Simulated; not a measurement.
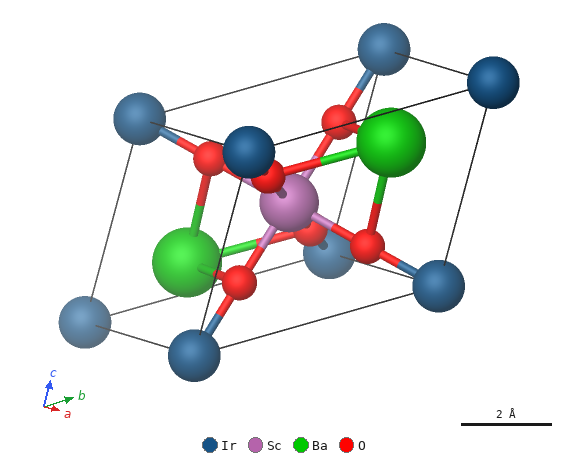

A ball-and-stick rendering, viewed slightly off an axis. The box is the simulation cell; atoms on or close to its faces, edges and corners are drawn wherever they repeat.

```yaml
crystal:
  lattice:
    - [0.00000, 4.04392, 4.04392]
    - [4.04392, 0.00000, 4.04392]
    - [4.04392, 4.04392, 0.00000]
  atoms:
    - { symbol: Ir, position: [0.00000, 0.00000, 0.00000] }
    - { symbol: Sc, position: [0.50000, 0.50000, 0.50000] }
    - { symbol: Ba, position: [0.25000, 0.25000, 0.25000] }
    - { symbol: Ba, position: [0.75000, 0.75000, 0.75000] }
    - { symbol: O, position: [0.76212, 0.23788, 0.23788] }
    - { symbol: O, position: [0.23788, 0.76212, 0.76212] }
    - { symbol: O, position: [0.23788, 0.76212, 0.23788] }
    - { symbol: O, position: [0.76212, 0.23788, 0.76212] }
    - { symbol: O, position: [0.23788, 0.23788, 0.76212] }
    - { symbol: O, position: [0.76212, 0.76212, 0.23788] }
```

Run with DFT, PAW plane waves, PBE and these settings: plane-wave cutoff 420 eV, the zone sampled with 4×4×4 points, Fermi-Dirac smearing of 0.012 eV, collinear spins. The state is ferromagnetic.

> List the Bader charges.

Ba +1.53 e; Sc +1.99 e; Ir +2.02 e; O -1.18 e.

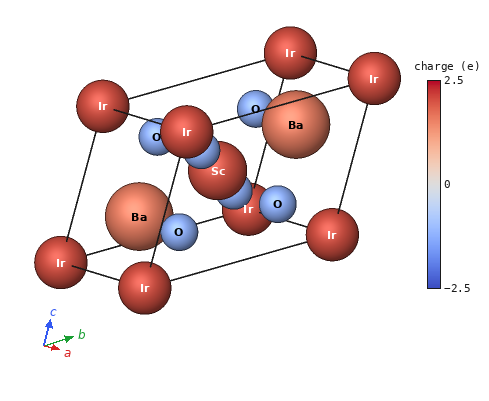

The atoms coloured by those charges.

The picture shows a generated cell, made by putting these elements into a known structure type (the compound may or may not exist in this form); the geometry isn't optimised. It went into a calculation with the program.

At this level of theory the cell isn't at rest (compressed, at 9 GPa and force components up to 1.7 eV/Å), so its distances can differ from those at equilibrium, the more so the softer the solid, and its magnetic state may change on relaxation.

Run time: the run behind this (10 atoms in its input) took 42 s on 2 threads (processor not recorded). The program was a development build.
